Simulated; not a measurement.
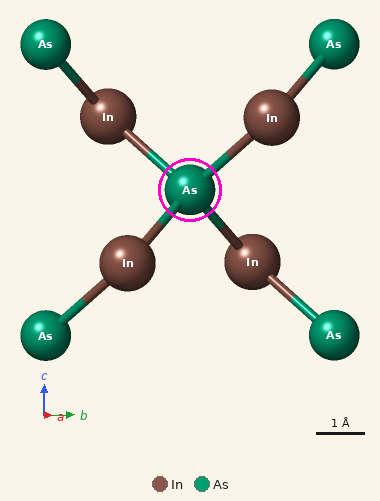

Perfect InAs. The picture is a ball-and-stick view of the atoms within 4.6 Å of one point, in a slice 5.0 Å thick across the line of sight, seen from a free direction.

The calculation used DFT, PBEsol, PAW, plane waves. (plane-wave cutoff 420 eV; k-point mesh 1 × 1 × 1; mesh shifted by (0.25, 0.25, 0.25); no spin polarisation) Fermi-Dirac smearing of 0.01 eV. A uniform background neutralises the charged cell. The axes drawn are those of the host's conventional cell.

An arsenic atom is replaced by carbon at the ringed place, in charge state +1. The supercell has 64 sites, and the atoms are relaxed at the host's cell.

Q: Predict the relaxed surroundings of the defect.

A: In the host the As atom has 4 In at 2.64 Å; the C atom ends with 4 In at 2.23 Å. Of the host's atoms, an indium atom moves furthest from its site, by 0.41 Å.

The relaxed defect, seen from the same direction:

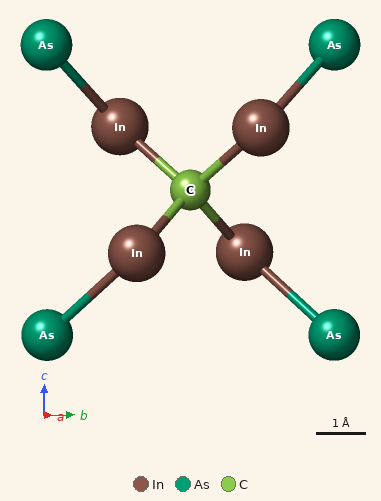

Limits of the set-up: the cell is charged, on a uniform background, and energies carry no finite-size correction.

The PBEsol relaxation behind this (64 atoms in its input) took 13 s of wall time on one NVIDIA GB300 GPU, with 8 threads of Arm Neoverse V2. Command: `dft run in.yaml --threads 8 --pin off --max-ram 118750MiB --runs-dir r --events-out ev --progress --plain --backend cuda --devices 0,`. The machine was shared, and the program was a development build.
